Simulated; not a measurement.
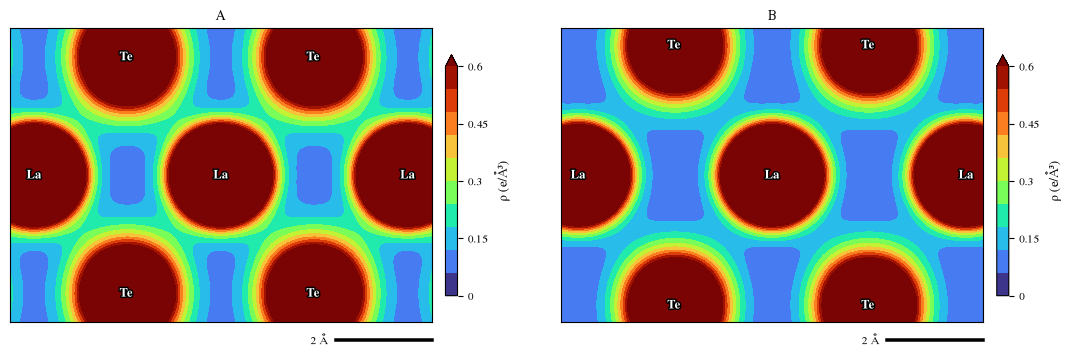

LaTe. The valence charge density (pseudo) of two cells that differ in size and shape, on the (110) plane of each (indices in the axes of the calculation cell), at one length scale and on one colour scale: B has 35.4 Å³ an atom and A 31.0.

The calculation used DFT PBE, scalar-relativistic, plane waves, PAW.

Core electrons are frozen (PAW), and the valence fields are smoothed inside the atomic spheres.

The larger cell:

```
CELL_PARAMETERS angstrom
-0.48659 3.34122 3.24390
3.34122 -0.48659 3.24390
2.85463 2.85463 0.00000
ATOMIC_POSITIONS crystal
La 0.50000 0.50000 0.50000
Te 0.00000 0.00000 0.00000
```

The smaller cell: a = 4.512 Å, b = 4.512 Å, c = 3.888 Å, α = 64.48°, β = 64.48°, γ = 66.09°.

What does the compression do to the bonding and the properties?

Answer. From the larger cell to the smaller, one La–Te contact goes from 3.38 to 3.14 Å, and the density at its midpoint from 0.16 to 0.23 e/Å³; the pressure goes from −2.3 to 6 GPa.

Of two timed runs behind this (PBE single point; inputs of 2 atoms), the shorter needed 8 s of wall time and the longer 9.3 s, on 2 threads of Intel Xeon Platinum 8488C (Sapphire Rapids). The hosts were shared, and the program was a development build.
